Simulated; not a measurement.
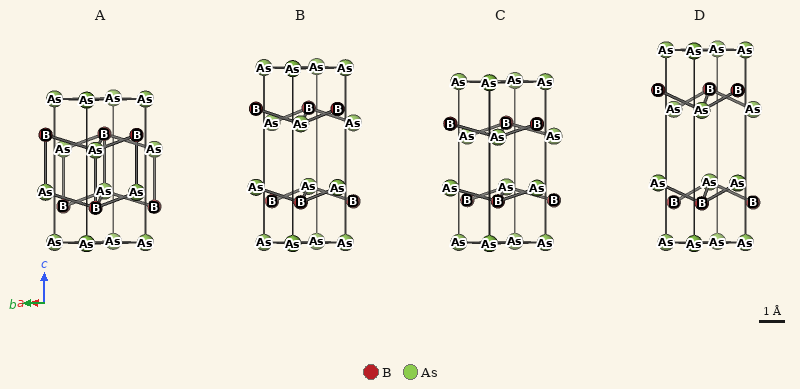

4 geometries from one relaxation of solid B2As3 (built on the A-type sesquioxide_164 type) (coarse preliminary run), in shuffled order. Style: ball-and-stick. Shown: the cell of the calculation, from a free direction.

Case: A-type sesquioxide type (P-3m1, No. 164).

Method: DFT r2SCAN, scalar-relativistic, plane waves, PAW. (plane-wave cutoff 500 eV; k-point mesh 6 × 6 × 4; occupations gaussian; smearing width 0.1 eV; no spin polarisation; cell and atoms relaxed; force threshold 0.04 eV/Å; at most 70 steps)

Order the frames from highest to lowest energy.

Answer. A, C, B, D. They are steps 0, 3, 5, 13, at +544 meV per atom, +386 meV per atom, +121 meV per atom relative to the last. The largest moves relative to the cell, 0.34 Å, are those of As atoms. By element the largest moves are As 0.34 Å, B 0.32 Å. The volume changes by +2.4 %, with a = b 3.796 → 3.316 Å (−12.6 %), c 5.905 → 7.925 Å (+34.2 %). Some distances before and after: As–B 2.362 → 3.823 Å, As–As 2.781 → 3.537 Å, As–As 3.796 → 3.316 Å, As–B 2.286 → 2.094 Å. Near contacts open: As–B (2.36 → 3.82 Å). Bond angles that change, for instance: B–As–B 112.3° → 104.7°, As–B–As 112.3° → 104.7°. The space group stays P-3m1 (No. 164). The energy falls by 544 meV per atom in 11 accepted moves (13 points after the start). Largest force component: 0.65 eV/Å at the start, 0.038 eV/Å at the end. Pressure: −0.48 GPa at the start and −0.13 GPa at the end. The SCF was repeated twice at an unchanged geometry on a basis and grid sized afresh for the cell, which shifted the energy by 6.9 meV per atom at most. The run took 120 s on 1 thread of Arm Neoverse V2, with other jobs on the host, peak memory 0.56 GiB.
